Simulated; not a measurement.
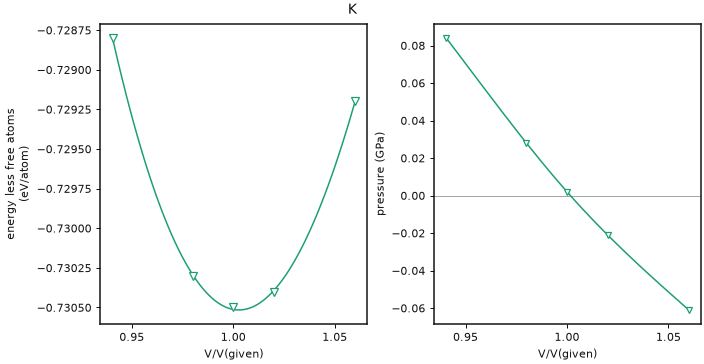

The picture above shows the energy less free atoms and pressure against V/V(given) for K, space group Fd-3m (No. 227).

Cell as given: a = 6.810 Å, b = 6.810 Å, c = 6.810 Å, α = 60.00°, β = 60.00°, γ = 60.00°; 2 atoms.

Method: periodic Kohn-Sham DFT of a crystal at fixed atoms, scaled to the stated factor times the given cell; pressure positive in compression, energy less spherical unpolarised free atoms. Level: PBE.

method all-electron LAPW; relativity scalar; k mesh 11×11×11; occupations Fermi–Dirac; smearing width 0.05 eV; basis error target 0.25 (meV/atom); nucleus Gaussian.

V(given) is 111.67 Å³/atom.

**What equilibrium volume and bulk modulus follow from the curve?**

A third-order Birch–Murnaghan fit gives V0 = 111.98 Å³/atom, B0 = 1.21 GPa.

**How does the pressure vary with V/V(given)?**

It falls from 0.084 GPa at V/V(given) 0.941 to −0.061 GPa at 1.060, and changes sign near 1.002.

Time and hardware: 5 timed runs behind this (inputs of 2 atoms) took 9 to 17 s of wall time each (median 9.2 s), on one thread of Arm Neoverse V1. The hosts were shared, and the program was a development build.
